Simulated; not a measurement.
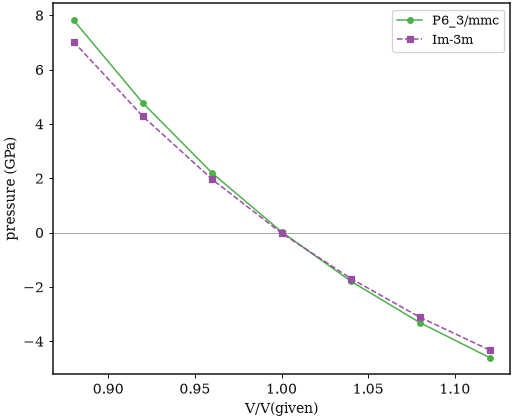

Plotted: pressure against V/V(given), with one curve for each structure, for Lu.

Calculation: plane-wave DFT, scalar-relativistic PAW made under PBE with cores redone for the functional, no dispersion; the given relaxed cell is scaled uniformly, energy at zero smearing counts from the unscaled cell, pressure at the given Fermi-Dirac smearing is positive in compression. Level: PBEsol, no spin polarisation.

```
       setting   value
   wave cutoff  420 eV
smearing width  0.1 eV
```

Settings that differ: P6_3/mmc: k mesh 17×17×10; Im-3m: k mesh 13×13×13; V(given) differs: P6_3/mmc 27.54 Å³/atom, Im-3m 27.97 Å³/atom.

Give the values behind the plot as a table.

P6_3/mmc:
```
V/V(given)  pressure (GPa)
      0.88            7.82
      0.92            4.77
      0.96            2.19
      1.00            0.03
      1.04           -1.79
      1.08           -3.32
      1.12           -4.60
```

Im-3m:
```
V/V(given)  pressure (GPa)
      0.88            7.03
      0.92            4.28
      0.96            1.96
      1.00           -0.02
      1.04           -1.69
      1.08           -3.12
      1.12           -4.32
```

Run times: 14 timed runs behind this (PBEsol equation of state) took 1.4 to 6.2 s of wall time each (median 2.9 s), on 2 to 4 threads (processor not recorded). The program was a development build.
